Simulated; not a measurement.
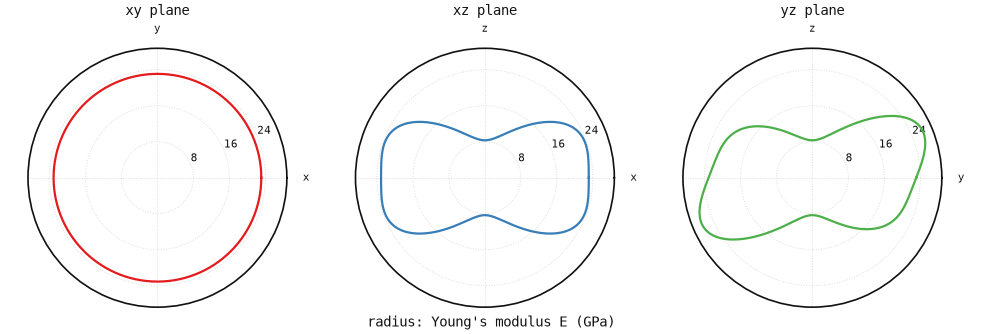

Computed with an electronic-structure code: elastic stress-strain coefficients at zero temperature from small strains of the given cell, Voigt order xx yy zz yz xz xy, Cartesian axes of the cell vectors; plane waves with PAW datasets, Γ-centred k mesh. Level: PBE, no spin polarisation.

| setting | value |
| --- | --- |
| wave cutoff | 420 eV |
| k mesh | 6×6×6 |
| occupations | fixed |
| ions | relaxed |
| strain amplitude | 0.002 |

Structure:
```
CELL_PARAMETERS angstrom
2.89954 1.67405 3.13959
-2.89954 1.67405 3.13959
0.00000 -3.34810 3.13959
ATOMIC_POSITIONS crystal
K 0.98919 0.98919 0.98919
Cl 0.48872 0.48872 0.48872
O 0.40916 0.40916 0.82832
O 0.40916 0.82832 0.40916
O 0.82832 0.40916 0.40916
```

Young's modulus as a function of direction in the xy, xz and yz planes for KClO₃, space group R3m (No. 160) (cell built by us, not taken from a database).

Over all directions E runs from 8.3 to 26.6 GPa, a ratio of 3.2, a strong anisotropy. E is 23.1 GPa along x, 23.1 GPa along y and 8.3 GPa along z, and 19.5 GPa along the body diagonal x + y + z. The Hill averages are K = 12.9 GPa and G = 7.8 GPa, Poisson's ratio 0.25; K/G = 1.65.

Input of the run:
```
crystal:
  lattice:
    - [2.8995399032, 1.6740501437, 3.1395928967]
    - [-2.8995399032, 1.6740501437, 3.1395928967]
    - [0.0, -3.3481002873, 3.1395928967]
  atoms:
    - { symbol: K, position: [0.9891929285, 0.9891929285, 0.9891929285] }
    - { symbol: Cl, position: [0.4887172386, 0.4887172386, 0.4887172386] }
    - { symbol: O, position: [0.4091559662, 0.4091559662, 0.8283226589] }
    - { symbol: O, position: [0.4091559662, 0.8283226589, 0.4091559662] }
    - { symbol: O, position: [0.8283226589, 0.4091559662, 0.4091559662] }
basis:
  ecutwfc: 420
kpoints:
  mp_grid: { grid: [6, 6, 6] }
hamiltonian:
  xc: pbe
scf:
  occupations: { method: fixed }
output:
  forces: true
  stress: true
  eigenvalues: true
  polarization: {}
elastic:
  mode: relaxed_ion
  stencil: two_point
```

Run as:
```bash
dft run input.yaml --threads 1 --pin off --max-ram 2560MiB --backend cpu --events-out ev --progress --plain --runs-dir out
```

The PBE elastic-constant run behind this (5 atoms in its input) took 10 min (wall time) on one thread of Arm Neoverse V1, with a peak memory of 0.44 GiB. The host was shared, so the time is rough. The program was a development build.
